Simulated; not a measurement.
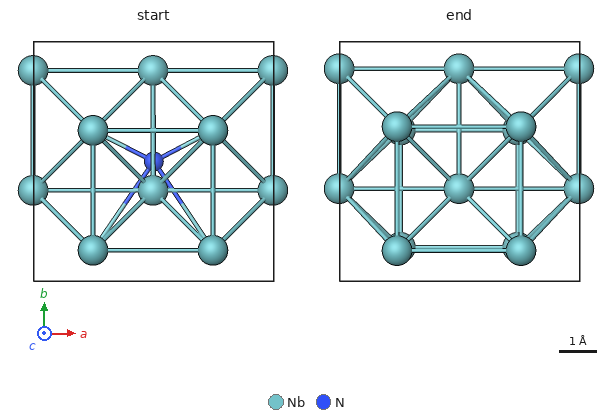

The structure of a defect cell of composition Nb₁₆N before (left) and after (right) a relaxation, at one scale.

A ball-and-stick model of the cell of the calculation (origin shifted), seen along the c axis.

It is an interstitial N in bcc Nb. The run was meant to prepare an end point of a later path (interstitial hop) calculation, from a guessed geometry; whether the relaxed structure still is that end point isn't judged here.

Computed with an electronic-structure code, DFT PBE, scalar-relativistic, plane waves, PAW. Set-up: plane-wave cutoff 420 eV; k-point mesh 3 × 3 × 3; occupations gaussian; smearing width 0.15 eV; no spin polarisation; atoms relaxed in a fixed cell; force threshold 0.03 eV/Å; at most 60 steps.

Summarise the run.

Answer. The largest move is that of the N atom, 0.75 Å along −b. Largest moves by element: N 0.75 Å, Nb 0.30 Å. The lattice vectors keep their values. Some distances before and after: N–Nb 2.987 → 3.692 Å, N–Nb 2.963 → 2.282 Å, N–Nb 3.012 → 3.692 Å, N–Nb 2.937 → 2.282 Å. Among the angles between lasting bonds that change: Nb–N–Nb 128.5° → 179.9°, Nb–N–Nb 125.2° → 90.0°, Nb–N–Nb 150.7° → 179.9°. The energy falls by 2.658 eV per cell of the calculation in 7 accepted moves (8 points after the start). Largest force component: 5.7 eV/Å at the start, 0.014 eV/Å at the end. 1 step only repeated the SCF at the same geometry.

Limits of the set-up: the cell has an odd number of electrons but was run without spin polarisation; the periodic images lie only 6.6 Å apart, so the values are limited by the cell's size.

The PBE relaxation behind this (17 atoms in its input) took 56 s of wall time on 4 threads of Intel Xeon Platinum 8488C (Sapphire Rapids), with a peak memory of 1.2 GiB. Launch command: `dft run input.yaml --threads 4 --pin off --max-ram 10240MiB --backend cpu --events-out ev --progress --plain --runs-dir out`. The host was shared with other jobs. The program was a development build.
